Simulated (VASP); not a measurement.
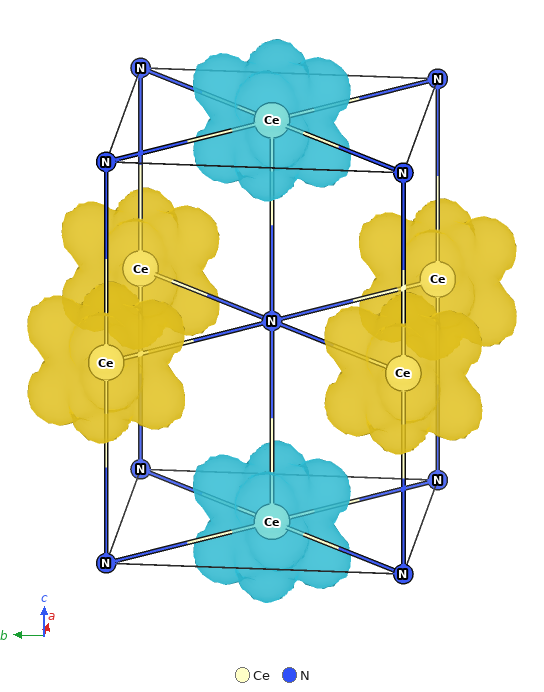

Figure. CeN. Isosurfaces of the spin density (up minus down) at +0.08 (yellow) and −0.08 e/Å³ (cyan), seen at an oblique angle. Sticks mark near contacts.

Space group Fm-3m; a generated structure, not necessarily the stable one; built by placing these elements on a known structure type; computed pressure about 23 GPa in this cell; spin-polarised.

Level of theory: VASP 6.6.1, VASP Kohn-Sham DFT of a periodic cell, PBE, DFT+U, VASP PAW PBE potentials, recommended.

The density is the valence pseudo-density of a PAW calculation; it isn't the true density close to the nuclei.

**Where is the spin, and how is it ordered?**

The spin density sits on Ce: +0.9 μB and −0.9 μB in one cell of 4 atoms: antiferromagnetic in this solution, which needn't be the ground state, with some nearest magnetic neighbours parallel and some opposed. The cell of the calculation (4 atoms) carries 0.0 μB of net spin moment.

The PBE+U single point behind this (4 atoms in its input) took 9.3 min (wall time) on one MPI rank of Intel Xeon Platinum 8488C (Sapphire Rapids). The command was `mpirun -np 1 vasp_std > vasp.out`. The host was shared with other jobs, which can slow a run.
